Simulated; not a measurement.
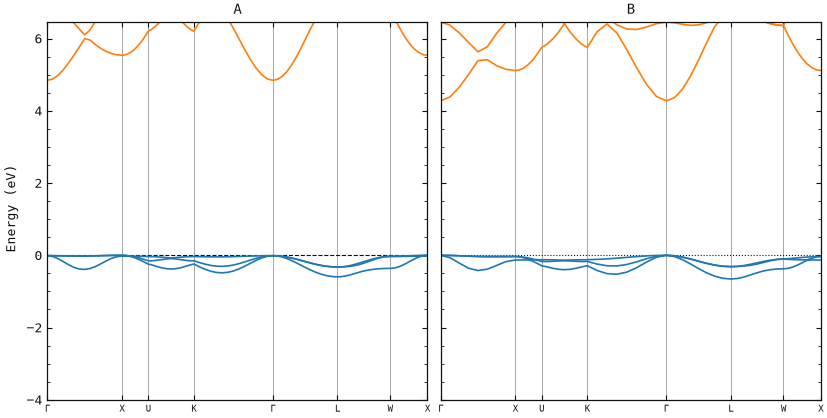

Band structures of two compounds with space group Fm-3m and 2 atoms in the cell that differ in one element, each in its own cell. Zero is the valence-band top, or the Fermi level for a metal. Computed with an electronic-structure code: DFT, PBE, PAW with the program's default frozen-core files, scalar-relativistic, no spin polarisation.

Question: Which panel is which compound? They are CsCl and CsBr.

Answer: A is CsCl; B is CsBr. Gaps along the path: CsCl 4.84 eV, at 44.2 Å³ per atom; CsBr 4.28 eV (direct), at 50.3 Å³ per atom. Going from Cl to the heavier Br narrows the gap by 0.57 eV.

Time and hardware: of two timed runs behind this (inputs of 2 atoms), the shorter took 17 s of wall time and the longer 27 s, on one thread (processor not recorded). The program was a development build.
